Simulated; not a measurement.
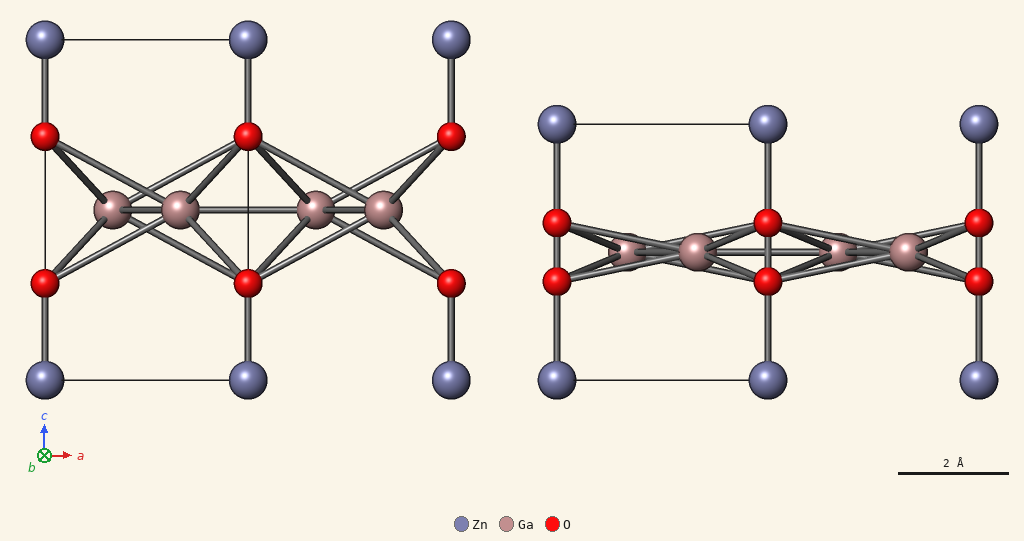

Two geometries of crystalline ZnGa$_{2}$O$_{2}$ (a generated structure, set up in P6/mmm) (coarse preliminary run), drawn at one scale. One is the start of a relaxation, the other its converged end. The picture is a ball-and-stick view of the cell of the calculation, repeated 2 × 1 × 1 with one cell outlined, seen along the b axis.

Computed with an electronic-structure code, DFT PBE, scalar-relativistic, plane waves, PAW. Set-up: plane-wave cutoff 420 eV; k-point mesh 6 × 6 × 4; occupations gaussian; smearing width 0.1 eV; no spin polarisation; cell and atoms relaxed; force threshold 0.04 eV/Å; at most 70 steps.

### Which geometry has the lower energy?

The left one is the relaxed one. After 11 accepted moves (13 points after the start) the energy has fallen by 1542 meV per atom. The largest force component goes from 25 to 0.0019 eV/Å. Pressure: 32.70 GPa at the start and 0.06 GPa at the end. At 2 points the geometry stayed and the basis and grid were re-selected for the new cell (energy shift of 68.3 meV per atom at most each time). The largest moves relative to the cell, 0.63 Å, are those of O atoms. Ga and Zn stay in place. The drawn cell changes as follows: a = b 4.454 → 4.289 Å (−3.7 %), c 4.682 → 6.224 Å (+32.9 %); the volume changes by +23.3 %. Some distances before and after: O–O 1.073 → 2.686 Å, Ga–O 2.627 → 2.817 Å, Ga–Ga 2.571 → 2.476 Å, O–Zn 1.804 → 1.769 Å. Near contacts open: O–O (1.07 → 2.69 Å). The space group stays P6/mmm (No. 191).

Cost: the PBE cell relaxation behind this (5 atoms in its input) took 54 s of wall time on one thread of Intel Xeon at 2.7 GHz, with a peak memory of 0.43 GiB. The command was `dft run input.yaml --threads 1 --pin off --max-ram 2560MiB --backend cpu --events-out ev --progress --plain --runs-dir out`. The host was shared with other jobs. The program was a development build.
